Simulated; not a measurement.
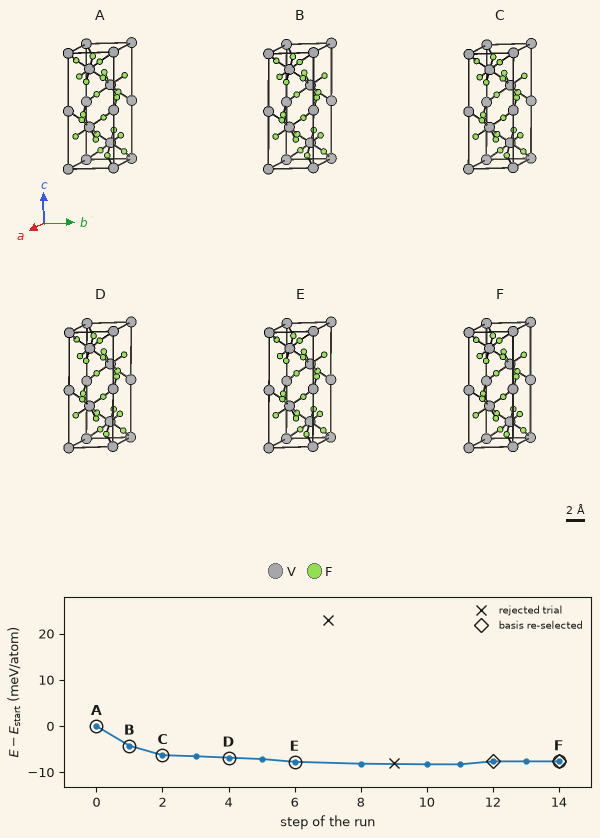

Frames of a relaxation of crystalline VF3 (a generated structure, set up in R-3c), marked on the history of the run. The picture is a ball-and-stick view of the conventional cell (3 times the calculation's cell), seen slightly off an axis. Lengths and directions refer to the drawn axes.

The start is a swapped structure.

Method: DFT, PAW plane waves, r2SCAN.

Input
```yaml
crystal:
  lattice:
    - [5.17526874, 0.0, 0.0]
    - [-2.58763437, 4.48191721, 0.0]
    - [-2.58763437, 1.49397207, 4.50186129]
  atoms:
    - { symbol: V, position: [0.0, 0.0, 0.0], spin: 2.0 }
    - { symbol: V, position: [0.5, 0.5, 0.5], spin: 2.0 }
    - { symbol: F, position: [0.144, 0.25, 0.25] }
    - { symbol: F, position: [0.75, 0.644, 0.25] }
    - { symbol: F, position: [0.356, 0.856, 0.25] }
    - { symbol: F, position: [0.856, 0.75, 0.75] }
    - { symbol: F, position: [0.25, 0.356, 0.75] }
    - { symbol: F, position: [0.644, 0.144, 0.75] }
  symmetry: { detect: false, time_reversal: true }
kpoints:
  mp_grid: { grid: [5, 5, 5], shift: [0, 0, 0] }
magnetization:
  spin_polarized: true
scf:
  occupations: { method: fermi_dirac }
  lower_state_search: "off"
hamiltonian:
  pseudopotentials: { kind: paw }
  xc: r2scan
basis:
  ecutwfc: 500
  fft_grid_basis: typed
relax:
  max_steps: 60
  cell: { p_target: 0.0 }
  f_tol: 0.03
output:
  forces: true
  stress: true
  eigenvalues: true
  bader: true
  populations: true
  elf: true
  write_potential: true
  volumetric_format: npy
  dos:
    e_range: [-12, 8]
    de: 0.05
    projected: { site_lists: { F: [F], V: [V] } }
  write_density: true
checkpoint:
  read: saved_state
```

Launched with:
```bash
dft run input.yaml --threads 2 --pin off --max-ram 4096MiB --backend cpu --events-out ev --progress --plain --runs-dir out
```

Question: What happens along the run?

Answer: The atom that moves furthest relative to the cell is F6 (0.077 Å roughly along [3 0 1]). Largest moves by element: F 0.077 Å, V 0.014 Å. Cell: a 5.175 → 5.084 Å (−1.8 %), b 5.175 → 5.037 Å (−2.7 %), c 13.506 → 13.452 Å (−0.4 %), β 90.0° → 89.6°, γ 120.0° → 119.7°. Volume −4.5 %. Among the contacts that change: V1–F3 1.968 → 1.905 Å, V2–F5 1.942 → 1.905 Å, V1–F6 1.933 → 1.905 Å, V1–F7 1.952 → 1.926 Å. Among the angles between lasting bonds that change: V1–F5–V2 146.9° → 143.7°. The space group (tolerance 0.01 Å) goes from P1 (No. 1) to C2/c (No. 15). After 10 accepted moves (14 points after the start) the energy has fallen by 7.6 meV per atom. The largest force component goes from 0.34 to 0.0016 eV/Å. Pressure: −3.07 GPa at the start and −0.02 GPa at the end. The line search rejected the trial steps at points 7, 9 of the run, counted from 0. The SCF was repeated twice at an unchanged geometry on a basis and grid sized afresh for the cell, which shifted the energy by 0.6 meV per atom at most. The program noted that the start was displaced slightly to test its symmetry. Energy changes below include the shifts from bases selected anew. From step 0 to 1: volume −1.7 %, energy −4.2 meV per atom. From step 1 to 2: F8 moves most (0.02 Å), volume −1.8 %, energy −2.0 meV per atom. From step 2 to 4: F atoms move most (0.06 Å), volume −0.8 %, energy −0.5 meV per atom. From step 4 to 6: F atoms move most (0.03 Å), energy −0.9 meV per atom. From step 6 to 14: F atoms move most (0.04 Å), volume −0.2 %, energy +0.1 meV per atom.

| step | E − E(0), meV/atom | largest force component, eV/Å | pressure, GPa | volume, Å³/atom | note |
| --- | --- | --- | --- | --- | --- |
| 0 | 0.00 | 0.3449 | -3.07 | 13.053 |  |
| 1 | -4.25 | 0.2049 | -1.34 | 12.826 |  |
| 2 | -6.29 | 0.0584 | 0.36 | 12.590 |  |
| 3 | -6.52 | 0.0518 | 0.18 | 12.577 |  |
| 4 | -6.83 | 0.1244 | -0.34 | 12.491 |  |
| 5 | -7.13 | 0.0877 | -0.24 | 12.516 |  |
| 6 | -7.73 | 0.0877 | -0.22 | 12.489 |  |
| 7 | 22.99 | 1.1537 | 1.87 | 12.169 | rejected |
| 8 | -8.14 | 0.0461 | 0.01 | 12.472 |  |
| 9 | -8.03 | 0.0626 | -0.14 | 12.501 | rejected |
| 10 | -8.27 | 0.0090 | 0.01 | 12.468 |  |
| 11 | -8.28 | 0.0041 | 0.00 | 12.462 |  |
| 12 | -7.64 | 0.0038 | 0.03 | 12.462 | same geometry, new basis |
| 13 | -7.63 | 0.0016 | -0.02 | 12.468 |  |
| 14 | -7.64 | 0.0016 | -0.02 | 12.468 | same geometry, new basis |

Timing: the run behind this (8 atoms in its input) needed 31 min (wall time) on 2 threads of Arm Neoverse V2, with a peak memory of 1 GiB. The host was shared with other jobs. The program was a development build.
